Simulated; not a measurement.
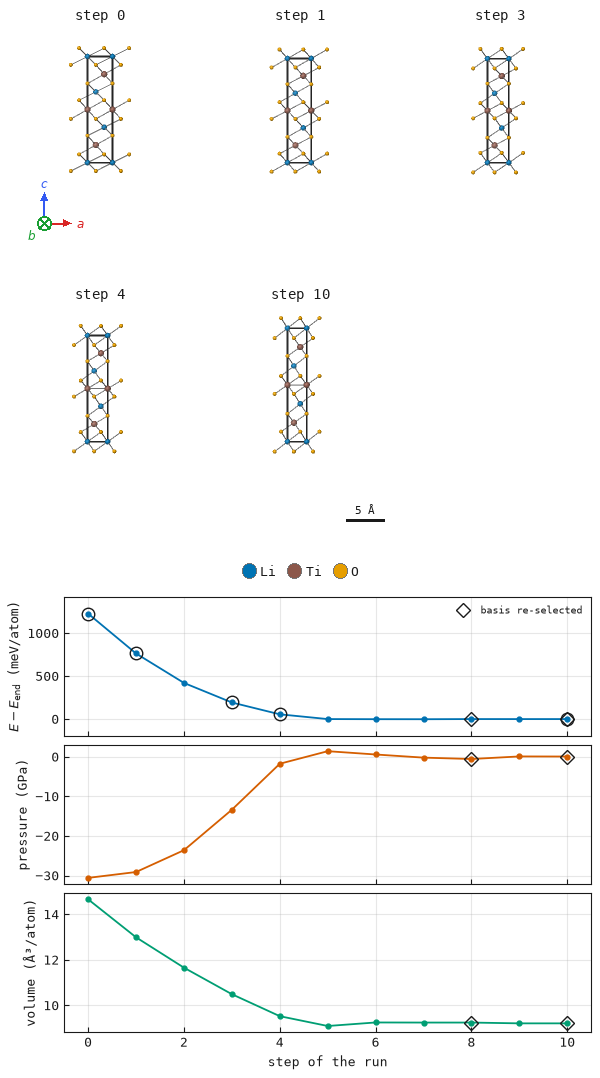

Frames of a relaxation of a crystal of LiTiO₂ (a generated structure, set up in R-3m) (coarse preliminary run), marked on the history of the run. A ball-and-stick model of the conventional cell (3 times the calculation's cell), seen along the b axis. Lengths and directions refer to the drawn axes.

Theory: DFT PBE, scalar-relativistic, plane waves, PAW. (plane-wave cutoff 420 eV; k-point mesh 6 × 6 × 6; occupations gaussian; smearing width 0.1 eV; collinear spin; cell and atoms relaxed; force threshold 0.04 eV/Å; at most 70 steps)

What happens along the run?

Answer. The largest moves relative to the cell, 0.13 Å, are those of O atoms. Li and Ti stay in place. Cell: a = b 3.810 → 2.921 Å (−23.3 %), c 13.993 → 14.963 Å (+6.9 %). Volume −37.2 %. Some distances before and after: Ti–Ti 3.810 → 2.921 Å, O–Ti 2.521 → 2.060 Å, Li–O 2.459 → 2.136 Å. Among the angles between lasting bonds that change: Ti–O–Ti 98.1° → 90.3°, O–Ti–O 98.1° → 90.3°, O–Ti–O 81.9° → 89.7°. The space group stays R-3m (No. 166). Over 8 accepted moves (10 points after the start) the energy falls by 1228 meV per atom. Largest force component: 2 eV/Å at the start, 0.013 eV/Å at the end. Pressure: −30.59 GPa at the start and 0.08 GPa at the end. At 2 points the geometry stayed and the basis and grid were re-selected for the new cell (energy shift of 1.7 meV per atom at most each time). The run may lie on a higher electronic state than the lowest, so the end point isn't shown to be the ground-state structure. The run took 2.6 min on 1 thread of Intel(R) Xeon(R) Processor @ 2.50GHz (Skylake/Cascade Lake), with other jobs on the host, peak memory 0.51 GiB. From step 0 to 1: O atoms move most (0.11 Å), volume −11.4 %, energy −464 meV per atom. From step 1 to 3: O atoms move most (0.10 Å), volume −19.2 %, energy −571 meV per atom. From step 3 to 4: O atoms move most (0.04 Å), volume −9.2 %, energy −138 meV per atom. From step 4 to 10: O atoms move most (0.05 Å), volume −3.3 %, energy −55.3 meV per atom.
